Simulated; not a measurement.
System: ZnCd$_{3}$Te$_{4}$, space group P-4m2, 8 atoms in the cell.

```
Zn Cd Te
1.0
     4.59589    0.00000    0.00000
     0.00000    4.59589    0.00000
     0.00000    0.00000   13.06046
Zn Cd Te
1 3 4
Direct
  0.00000 0.00000 0.00000
  0.50000 0.50000 0.75895
  0.00000 0.00000 0.50000
  0.50000 0.50000 0.24104
  0.50000 0.00000 0.62949
  0.00000 0.50000 0.37051
  0.50000 0.00000 0.11099
  0.00000 0.50000 0.88901
```

Level of theory: DFT PBE, scalar-relativistic, plane waves, PAW, no spin polarisation, 6×6×2 k mesh, 420 eV cutoff.

Predict the main features of the band structure and density of states. The path is Γ–X–M–Γ–Z–R–A–Z|X–R|M–A.

The bands leave a gap. The gap along this path is 0.64 eV and direct: both edges lie at Γ. Two bands meet at the valence-band top at Γ: it is doubly degenerate (spin aside). The next level lies only 0.06 eV lower. The top valence band spans 1.9 eV and the lowest conduction band 2.4 eV. The direct gaps are 4.90 eV at A, 2.77 eV at R and 4.18 eV at M.

The structure is an invented one, so it need not be a known or stable phase. Spin-orbit coupling is left out, which matters for Te.

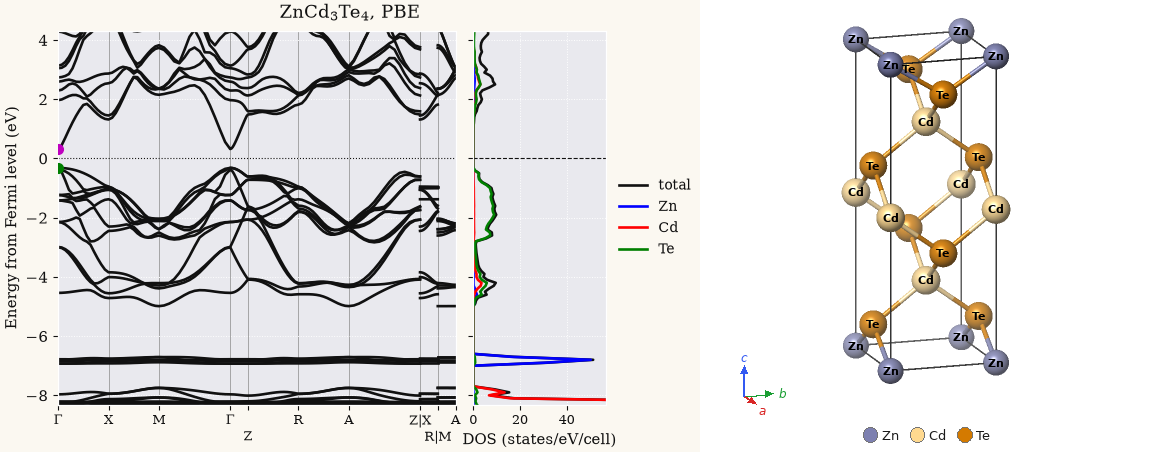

Band structure and density of states, beside the structure. Energies are counted from the Fermi level. The partial curves are projected on Löwdin-orthogonalised atomic shells; they sum to less than the total at higher energies, where shells without a projector contribute.

Timing: the PBE single point behind this (8 atoms in its input) took 49 s (wall time) on 4 threads of Intel Xeon 6975P-C (Granite Rapids), with a peak memory of 2 GiB. The command was `dft run input.yaml --threads 4 --pin off --max-ram 8192MiB --backend cpu --events-out ev --progress --plain --runs-dir out`. The host was shared, so the time is rough. The program was a development build.
